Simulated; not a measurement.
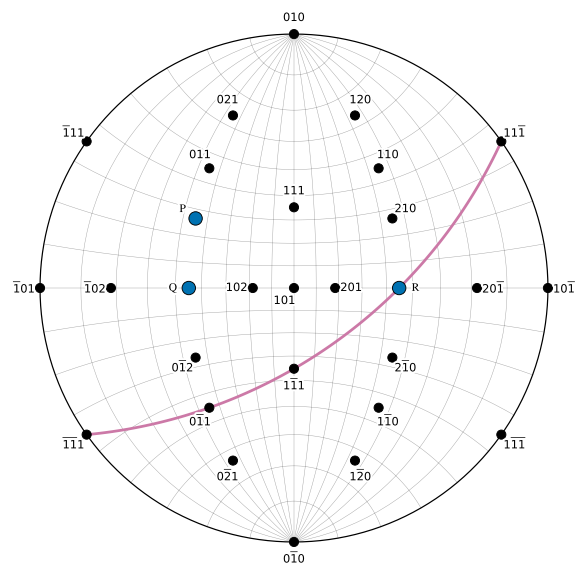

Stereographic projection of plane normals (upper hemisphere) centred on (1 0 1). Crystal: Os, the end point of a relaxation with DFT, RPBE, plane waves (420 eV) with PAW, scalar-relativistic; the starting structure was generated, so it need not be a known form of this composition. Symmetry computed with spglib at a tolerance of 0.002 Å; standard conventional cell.

a = 5.581 Å, b = 5.581 Å, c = 5.581 Å, α = 90.00°, β = 90.00°, γ = 90.00°.

**Index the poles marked P, Q, R.**

P is (0 1 2), 50.8° from the centre; Q is (0 0 1), 45.0° from the centre; R is (1 0 0), 45.0° from the centre.

**Which zone does the coloured great circle trace?**

The zone [0 1 1]: its poles satisfy k + l = 0.

**What is the angle between the normals of (2 1 0) and (2 −1 0), and what are their d_hkl = 1/|g|?**

53.1°; d = 2.496 Å and 2.496 Å.

Timing: the RPBE relaxation behind this (2 atoms in its input) took 4.9 s of wall time on 2 threads of Arm Neoverse V2. The host was shared with other jobs. The program was a development build.
